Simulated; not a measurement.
A series of calculations on MnO$_{2}$

## 1. Relaxation

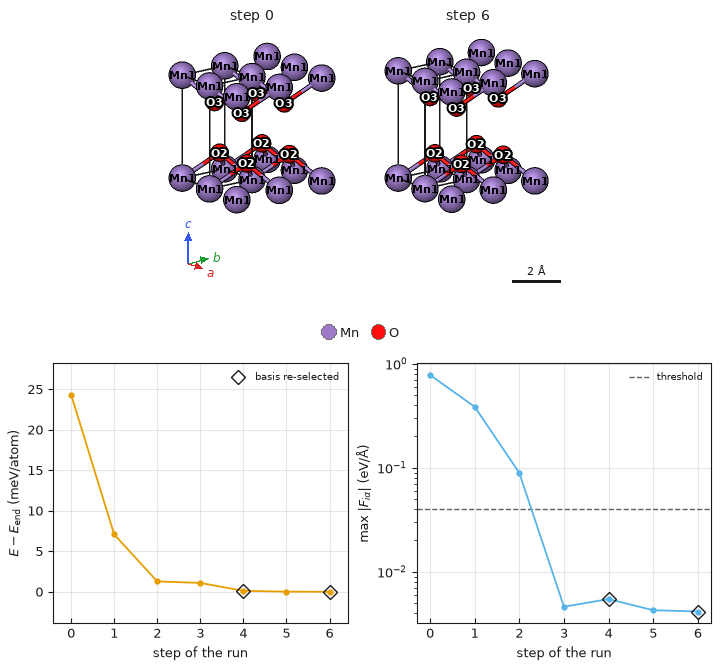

First and last geometry of a relaxation of crystalline MnO₂ (built on the CdI2 type), with the history of the run. A ball-and-stick model of the cell of the calculation, repeated 2 × 2 × 1 with one cell outlined, seen slightly off an axis.

Case: volume 11.234 Å^3/atom.

These are results of an electronic-structure code, DFT PBE+U, scalar-relativistic, plane waves, PAW, not measurements. Settings: plane-wave cutoff 420 eV; k-point mesh 10 × 10 × 6; occupations gaussian; smearing width 0.05 eV; U Mn 3.9 eV; collinear spin; cell relaxed at fixed volume; force threshold 0.04 eV/Å; at most 40 steps.

Question: Did the run converge, and what did it change?

Answer: It converged. After 4 accepted moves (6 points after the start) the energy has fallen by 24.3 meV per atom. The largest force component goes from 0.78 to 0.0041 eV/Å. Pressure: −6.56 GPa at the start and 2.05 GPa at the end. At 2 points the geometry stayed and the basis and grid were re-selected for the new cell (energy shift of 1.0 meV per atom at most each time). The largest moves relative to the cell, 0.066 Å, are those of O2 and O3. O3 goes along +c. Mn stays in place. The drawn cell changes at constant volume: a = b 2.970 → 2.909 Å (−2.0 %), c 4.411 → 4.597 Å (+4.2 %). Some distances before and after: Mn1–O2 1.973 → 1.931 Å. The space group stays P-3m1 (No. 164).

Limits of the set-up: without a dispersion correction the spacing of layers or molecules that only dispersion holds together is unreliable.

## 2. Relaxation

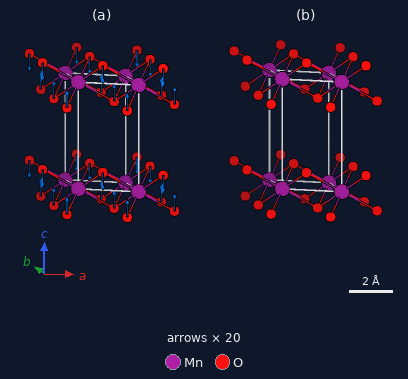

The structure of solid MnO2 (built on the CdI2 type) before (left) and after (right) a relaxation, at one scale. The blue arrows give the displacements (the part carried along by the change of the cell is left out), 20 times their true length.

A ball-and-stick model of the cell of the calculation, seen slightly off an axis.

Case: volume 12.790 Å^3/atom.

Theory: DFT PBE+U, scalar-relativistic, plane waves, PAW. (plane-wave cutoff 420 eV; k-point mesh 10 × 10 × 6; occupations gaussian; smearing width 0.05 eV; U Mn 3.9 eV; collinear spin; cell relaxed at fixed volume; force threshold 0.04 eV/Å; at most 40 steps)

What changed between the two?

The largest moves relative to the cell, 0.045 Å, are those of O atoms. Mn stays in place. The drawn cell changes at constant volume: a = b 2.964 → 2.923 Å (−1.4 %), c 5.042 → 5.186 Å (+2.9 %). Among the contacts that change: Mn–O 1.966 → 1.937 Å. The space group stays P-3m1 (No. 164). The energy falls by 11.7 meV per atom in 3 accepted moves (4 points after the start). Largest force component: 0.52 eV/Å at the start, 0.0053 eV/Å at the end. The pressure goes from −5.66 to −0.11 GPa. At 1 point the geometry stayed and the basis and grid were re-selected for the new cell (energy shift of 0.6 meV per atom at most each time). The run took 32 s on 2 threads of Arm Neoverse V2 (shared host), peak memory 0.41 GiB.

Limits of the set-up: without a dispersion correction the spacing of layers or molecules that only dispersion holds together is unreliable.

## 3. Distortion

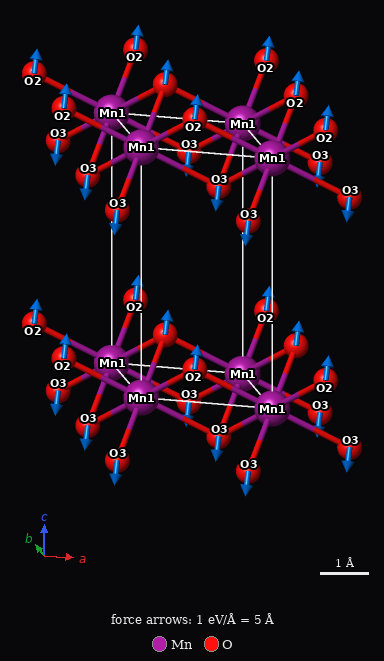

A changed version of solid MnO₂ (built on the CdI2 type), with the computed forces as blue arrows. Besides, the cell is strained by −1.0 % along [1 2 0] and none across it (volume −1.0 %). The picture is a ball-and-stick view of the cell of the calculation, seen slightly off an axis.

These are results of an electronic-structure code, DFT PBE+U, scalar-relativistic, plane waves, PAW, not measurements. (plane-wave cutoff 420 eV; k-point mesh 10 × 10 × 6; occupations gaussian; smearing width 0.05 eV; U Mn 3.9 eV; collinear spin)

Where do the forces point?

The atoms keep their fractional coordinates. No relaxation follows. Energy change: +1.2 meV per atom. Pressure: 0.0 GPa before, 1.5 GPa after. The principal stresses (compression positive) are 3.1 GPa roughly along [1 2 0] and 0.7 GPa across it. The largest forces, 0.11 eV/Å, act on O2 and O3; on O2 it points along [1 2 2]. The absolute magnetisation per cell goes from 3.63 to 3.58 μB (net moment 3.00 and 3.00 μB). Among the bonded contacts that change: Mn–O 1.936 → 1.922 to 1.933 Å. The space group (tolerance 0.01 Å) goes from P-3m1 (No. 164) to C2/m (No. 12).

Limits of the set-up: without a dispersion correction the spacing of layers or molecules that only dispersion holds together is unreliable.
